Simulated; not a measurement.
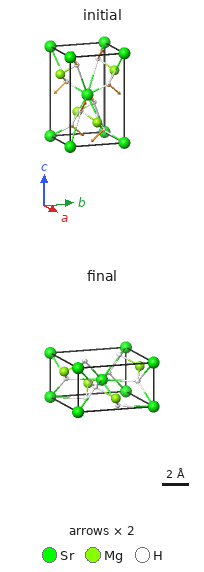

The structure of solid SrMgH4 (built on the InPS4-82 type type) before (top) and after (bottom) a relaxation, at one scale. The orange arrows give the displacements (the part carried along by the change of the cell is left out), magnified 2 times.

The picture is a ball-and-stick view of the conventional cell (2 times the calculation's cell), seen slightly off an axis. Lengths and directions refer to the drawn axes.

These are results of DFT, PBEsol, plane waves, PAW, not measurements.

The input:
```yaml
crystal:
  lattice:
    - [-2.27181917, 2.27181917, 3.60155545]
    - [2.27181917, -2.27181917, 3.60155545]
    - [2.27181917, 2.27181917, -3.60155545]
  atoms:
    - { symbol: Sr, position: [0.0, 0.0, 0.0] }
    - { symbol: Mg, position: [0.75, 0.25, 0.5] }
    - { symbol: H, position: [0.10132626, 0.56363308, 0.92688722] }
    - { symbol: H, position: [0.63674586, 0.17443904, 0.07311278] }
    - { symbol: H, position: [0.82556096, 0.89867374, 0.46230682] }
    - { symbol: H, position: [0.43636692, 0.36325414, 0.53769318] }
kpoints:
  mp_grid: { grid: [6, 6, 6] }
hamiltonian:
  xc: pbesol
scf:
  occupations: { method: fermi_dirac, width: 0.03 }
relax:
  f_tol: 0.01
  cell: {}
  max_steps: 120
```

Run as
```bash
dft run input.yaml --threads 2 --pin off --max-ram 2211MiB --backend cpu --events-out ev --progress --plain --runs-dir out
```

What changed between the two?

After 25 accepted moves (28 points after the start) the energy has fallen by 585 meV per atom. The largest force component goes from 1.8 to 0.0012 eV/Å. The pressure goes from 22.98 to 0.02 GPa. At 3 points the geometry stayed and the basis and grid were re-selected for the new cell (energy shift of 31.6 meV per atom at most each time). The largest moves relative to the cell, 0.70 Å, are those of H3, H4, H5 and H6. H3 goes along [−2 0 3]. Mg and Sr stay in place. Cell: a = b 4.544 → 6.340 Å (+39.5 %), c 7.203 → 3.542 Å (−50.8 %). Volume −4.3 %. Some distances before and after: Sr1–Sr1 7.203 → 3.542 Å, Sr1–H3 4.787 → 2.561 Å, Sr1–H3 (another image) 1.982 → 2.864 Å, Sr1–H3 (another image) 3.054 → 2.559 Å. New near contacts form: Sr1–H3 (4.79 → 2.56 Å), Sr1–H4 (4.79 → 2.56 Å), Sr1–H5 (4.79 → 2.56 Å), Sr1–H6 (4.79 → 2.56 Å). Among the angles between lasting bonds that change: H3–Mg2–H4 116.2° → 122.9°, H3–Mg2–H5 106.2° → 103.2°. The space group stays I-4 (No. 82). Cost: 72 s on 2 threads of Arm Neoverse V1, with other jobs on the host, peak memory 0.37 GiB.
